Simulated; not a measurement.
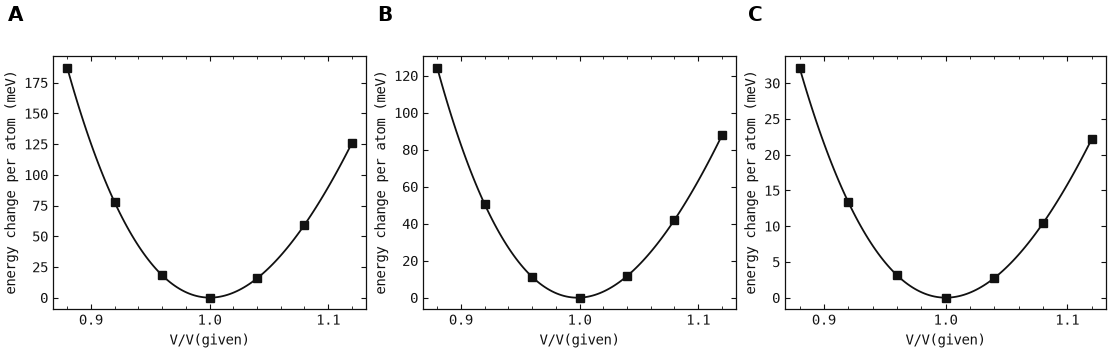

Each panel shows the energy change per atom against V/V(given) for one of these solids: Mo, Fd-3m (No. 227), 24.3 Å³/atom; Sr, P6_3/mmc (No. 194), 56.4 Å³/atom; Ta, P6_3/mmc (No. 194), 19.4 Å³/atom.

Computed with an electronic-structure code: plane-wave DFT, scalar-relativistic PAW made under PBE with cores redone for the functional, no dispersion; the given relaxed cell is scaled uniformly, energy at zero smearing counts from the unscaled cell, pressure at the given Fermi-Dirac smearing is positive in compression. Level: BLYP, no spin polarisation.

Question: Match the panels to the solids.

Answer: A is Ta (energy change per atom from 0 meV to 187 meV, V0 19.36 Å³/atom, B0 174 GPa); B is Mo (energy change per atom from 0 meV to 124 meV, V0 24.22 Å³/atom, B0 94.8 GPa); C is Sr (energy change per atom from 0.00 meV to 32.18 meV, V0 56.42 Å³/atom, B0 10.4 GPa).

Run times: 21 timed runs behind this (BLYP equation of state; inputs of 2 to 4 atoms) took 0.59 to 4.4 s of wall time each (median 1.8 s), on 2 threads of various AMD EPYC, Arm Neoverse and Intel Xeon processors. The hosts were shared, so the times are rough. The program was a development build.
